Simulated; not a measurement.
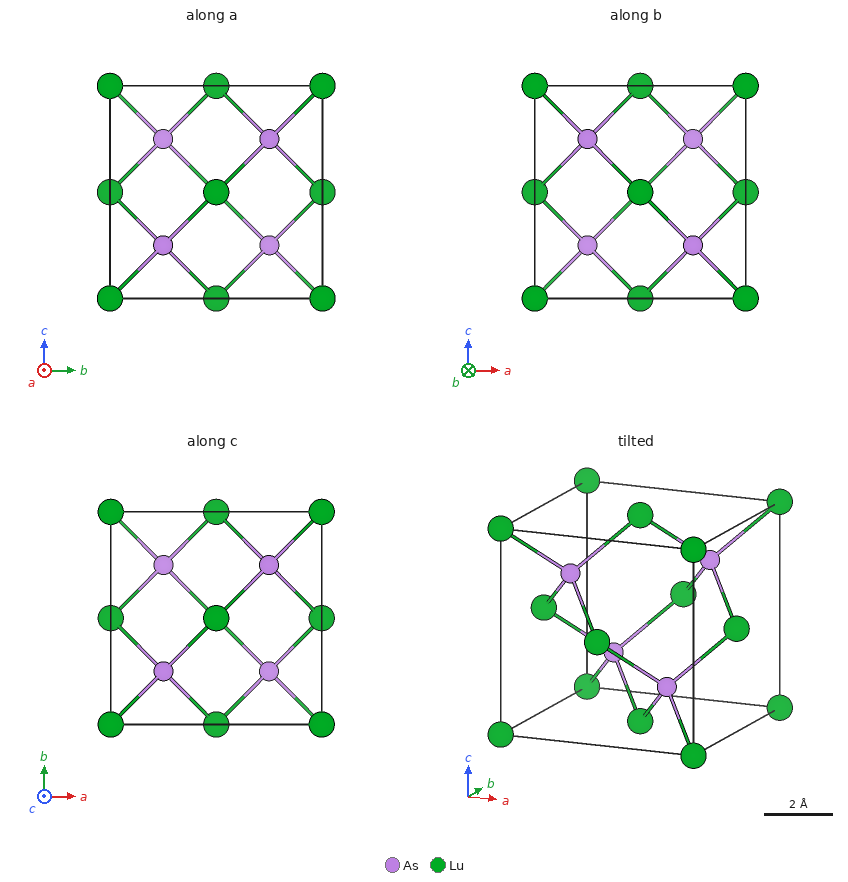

Structure drawing (ball-and-stick), viewed along the a axis, along the b axis, along the c axis and slightly off an axis. The box is the drawn cell (a repeat of the simulation cell); atoms on or close to its faces, edges and corners are drawn wherever they repeat.

Lattice parameters: a = 6.2628 Å, b = 6.3108 Å, c = 6.3108 Å, α = 90.000°, β = 90.000°, γ = 90.000°.

> Convert the drawing into a CIF in P1 with every atom of the cell.

```cif
data_structure
_symmetry_space_group_name_H-M 'P 1'
_symmetry_Int_Tables_number 1
_cell_length_a 6.2628
_cell_length_b 6.3108
_cell_length_c 6.3108
_cell_angle_alpha 90.000
_cell_angle_beta 90.000
_cell_angle_gamma 90.000
_cell_volume 249.42
loop_
_atom_site_label
_atom_site_type_symbol
_atom_site_fract_x
_atom_site_fract_y
_atom_site_fract_z
_atom_site_occupancy
As1 As 0.2500 0.7500 0.2500 1
As2 As 0.7500 0.7500 0.7500 1
Lu1 Lu 0.5000 0.5000 0.0000 1
As3 As 0.7500 0.2500 0.2500 1
Lu2 Lu 0.0000 0.5000 0.5000 1
As4 As 0.2500 0.2500 0.7500 1
Lu3 Lu 0.0000 0.0000 0.0000 1
Lu4 Lu 0.5000 0.0000 0.5000 1
```

Provenance: a structure type filled with these elements by a generator (whether the compound takes this form wasn't checked). The cell was then strained or its atoms displaced on purpose. It went into a calculation with the program.

Cost: the r2SCAN single point behind this (2 atoms in its input) took 7.2 s of wall time on 4 threads of Arm Neoverse V2. The command was `dft run input.yaml --threads 4 --pin off --max-ram 3686MiB --backend cpu --events-out ev --progress --plain --runs-dir out`. The host was shared with other jobs. The program was a development build.
